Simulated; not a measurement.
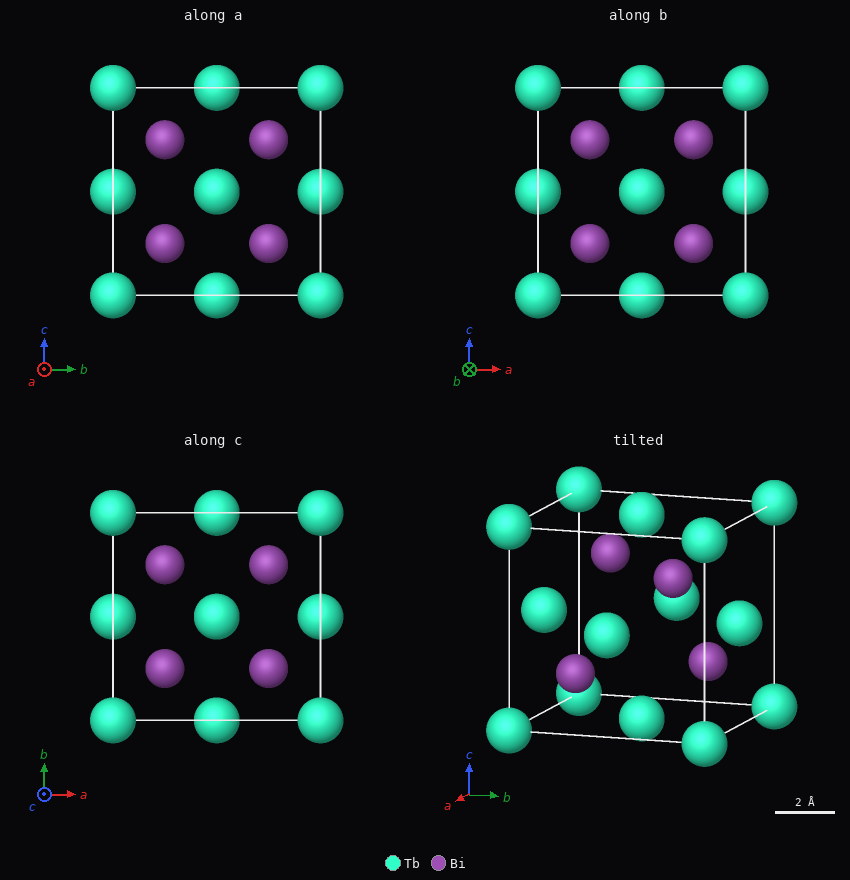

We look at a spheres-only model of the crystal along the a axis, along the b axis, along the c axis and slightly off an axis. One conventional unit cell is outlined, and atoms on its boundary appear in each equivalent place.

Lattice parameters: a = 7.1530 Å, b = 7.1530 Å, c = 7.1530 Å, α = 90.000°, β = 90.000°, γ = 90.000°.

Question: Give the structure in the form of a CIF with its space group and independent sites.

Answer:
```cif
data_structure
_symmetry_space_group_name_H-M 'F -4 3 m'
_symmetry_Int_Tables_number 216
_cell_length_a 7.1530
_cell_length_b 7.1530
_cell_length_c 7.1530
_cell_angle_alpha 90.000
_cell_angle_beta 90.000
_cell_angle_gamma 90.000
_cell_volume 365.98
loop_
_atom_site_label
_atom_site_type_symbol
_atom_site_symmetry_multiplicity
_atom_site_Wyckoff_symbol
_atom_site_fract_x
_atom_site_fract_y
_atom_site_fract_z
_atom_site_occupancy
Tb1 Tb 4 a 0.0000 0.0000 0.0000 1
Bi1 Bi 4 d 0.2500 0.2500 0.7500 1
```

Its origin is a structure type filled with these elements by a generator (whether the compound takes this form wasn't checked). Earlier steps of the study, as a rule a relaxation of our own, may have changed the cell and positions, so they can lie some per cent off the listed ones. It was the input of a calculation with the program.

Time and hardware: the PBE single point behind this (2 atoms in its input) took 18 s of wall time on 2 threads of Arm Neoverse V2, with a peak memory of 0.43 GiB. Launch command: `dft run input.yaml --threads 2 --pin off --max-ram 2662MiB --backend cpu --events-out ev --progress --plain --runs-dir out`. The host was shared with other jobs. The program was a development build.
